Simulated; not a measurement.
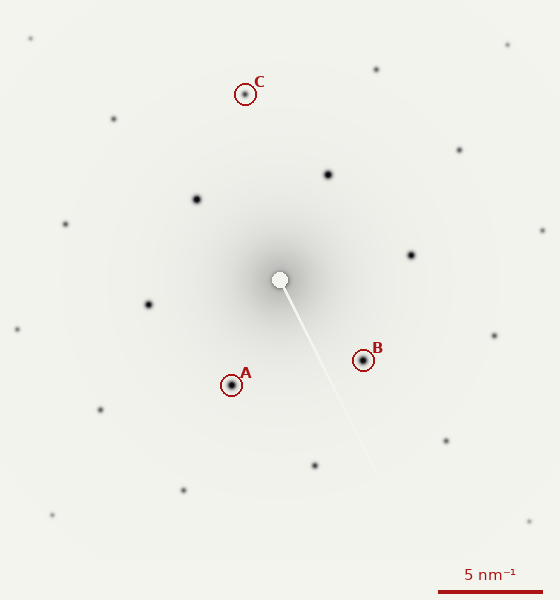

Computed electron diffraction pattern, 200 kV, single scattering only, B = 0.5 Å². The zone axis points towards the electron source and the pattern is seen from the source side.

Crystal: C, space group Fm-3m (No. 225), a = 3.105 Å. Structure: the geometry relaxed with the program, DFT, RPBE, plane waves (420 eV) with PAW, scalar-relativistic; the starting structure was generated, so it need not be a known form of this composition.

```csv
atom,site,symmetry,x,y,z
C,4a,m-3m,0.0000,0.0000,0.0000
```

Spot A is indexed -1 1 -1 and spot B -1 1 1.

**Give hkl for C.**

C = −A − B = 2 -2 0 (d = 1.098 Å).

**Which zone axis is this?**

The cross product of A and B is parallel to [110]; every spot obeys hu + kv + lw = 0.

The RPBE relaxation behind this took 3.2 s of wall time on 2 threads of Arm Neoverse V2. The host was shared, so the time is rough. The program was a development build.
